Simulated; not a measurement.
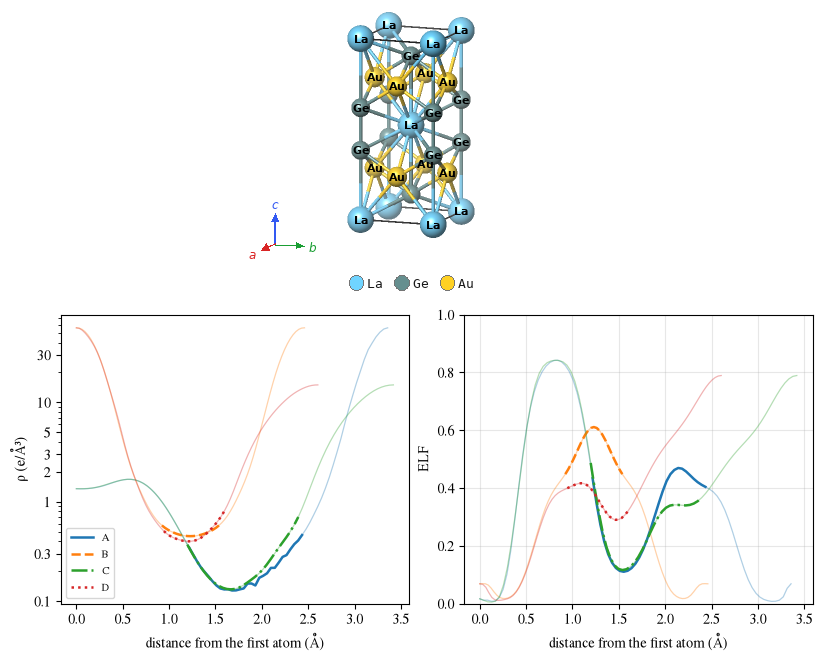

Figure. LaGe₂Au₂. Valence charge density (pseudo) and ELF along straight lines between neighbouring atoms. Thin, pale parts lie inside the atomic spheres. The structure is drawn too.

Space group I4/mmm; a generated structure, not necessarily the stable one; computed without spin polarisation.

Method: DFT PBEsol, scalar-relativistic, plane waves, PAW.

The density is the valence pseudo-density of a PAW calculation; it isn't the true density close to the nuclei.

```
La Ge Au
1.0
     4.41803    0.00000    0.00000
     0.00000    4.41803    0.00000
     0.00000    0.00000   10.43993
La Ge Au
2 4 4
Cartesian
  0.0000 0.0000 0.0000
  2.2090 2.2090 5.2200
  0.0000 0.0000 6.4502
  2.2090 2.2090 1.2302
  0.0000 0.0000 3.9897
  2.2090 2.2090 9.2097
  0.0000 2.2090 2.6100
  2.2090 0.0000 7.8299
  2.2090 0.0000 2.6100
  0.0000 2.2090 7.8299
```

Which curve belongs to which contact (Ge–Au, Ge–Ge, La–Au and La–Ge)? The first atom named is at distance zero.

Curve A: La–Ge (3.36 Å): the density is about 0.13 e/Å³ at the midpoint; the ELF is about 0.15 at the midpoint: no localised pair shows between them. Curve B: Ge–Ge (2.46 Å): ρ at the midpoint is about 0.45 e/Å³; the ELF peaks at about 0.60 between the atoms. Curve C: La–Au (3.42 Å): the density is about 0.13 e/Å³ at the midpoint; the ELF is about 0.15 at the midpoint: no localised pair shows between them. Curve D: Ge–Au (2.60 Å): ρ at the midpoint is about 0.42 e/Å³; the ELF is about 0.35 at the midpoint (no localised pair shows between them).

Timing: the PBEsol cell relaxation behind this (5 atoms in its input) took 2.3 min on 2 threads of Intel Xeon Platinum 8259CL (Skylake/Cascade Lake), with a peak memory of 0.99 GiB. The command was `dft run input.yaml --threads 2 --pin off --max-ram 5120MiB --backend cpu --events-out ev --progress --plain --runs-dir out`. The host was shared with other jobs. The program was a development build.
